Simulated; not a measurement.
System: Si, space group P6_3/mmc (No. 194).

Starting cell:
```
CELL_PARAMETERS angstrom
3.86202 0.00000 0.00000
-1.93101 3.34460 0.00000
0.00000 0.00000 18.98954
ATOMIC_POSITIONS crystal
Si 0.00000 0.00000 0.81282
Si 0.00000 0.00000 0.31282
Si 0.33333 0.66667 0.97920
Si 0.66667 0.33333 0.47920
Si 0.33333 0.66667 0.64540
Si 0.66667 0.33333 0.14540
Si 0.00000 0.00000 0.68718
Si 0.00000 0.00000 0.18718
Si 0.33333 0.66667 0.85460
Si 0.66667 0.33333 0.35460
Si 0.33333 0.66667 0.52080
Si 0.66667 0.33333 0.02080
```

How it was computed, with an electronic-structure code: elastic stress-strain coefficients at zero temperature from small strains of the given cell, Voigt order xx yy zz yz xz xy, Cartesian axes of the cell vectors; plane waves with PAW datasets, Γ-centred k mesh. Level: PBE, no spin polarisation.

wave cutoff 420 eV; k mesh 12×12×2; occupations fixed; ions relaxed; strain amplitude 0.002.

Predict the Young's modulus as a surface whose radius and colour give its value in each direction.

Over all directions E runs from 139 to 181 GPa, a ratio of 1.30. E is 160 GPa along x, 160 GPa along y and 181 GPa along z, and 140 GPa along the body diagonal x + y + z. The Hill averages are K = 89 GPa and G = 62 GPa, Poisson's ratio 0.22; K/G = 1.43.

Stiffness matrix C (GPa), Voigt order:
```tsv
	xx	yy	zz	yz	xz	xy
xx	178.1	50.3	37.3	0.0	0.0	0.0
yy	50.3	178.1	37.3	0.0	0.0	0.0
zz	37.3	37.3	193.0	0.0	0.0	0.0
yz	0.0	0.0	0.0	53.5	0.0	0.0
xz	0.0	0.0	0.0	0.0	53.5	0.0
xy	0.0	0.0	0.0	0.0	0.0	63.9
```

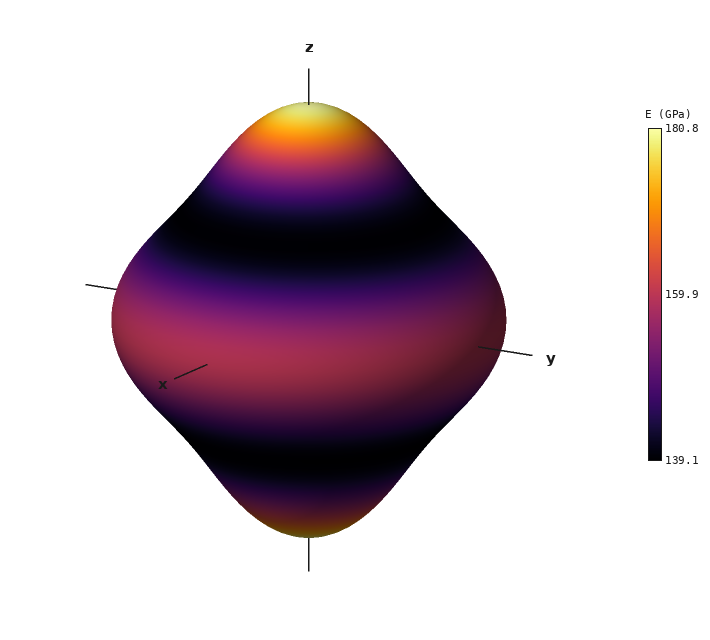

Keep in mind: a crossing between the sampled k points may be missed.

The PBE elastic-constant run behind this (12 atoms in its input) took 4.8 min on 4 threads of Arm Neoverse V1, with a peak memory of 1.1 GiB. Command: `dft run input.yaml --threads 4 --pin off --max-ram 8192MiB --backend cpu --events-out ev --progress --plain --runs-dir out`. The host was shared with other jobs. The program was a development build.
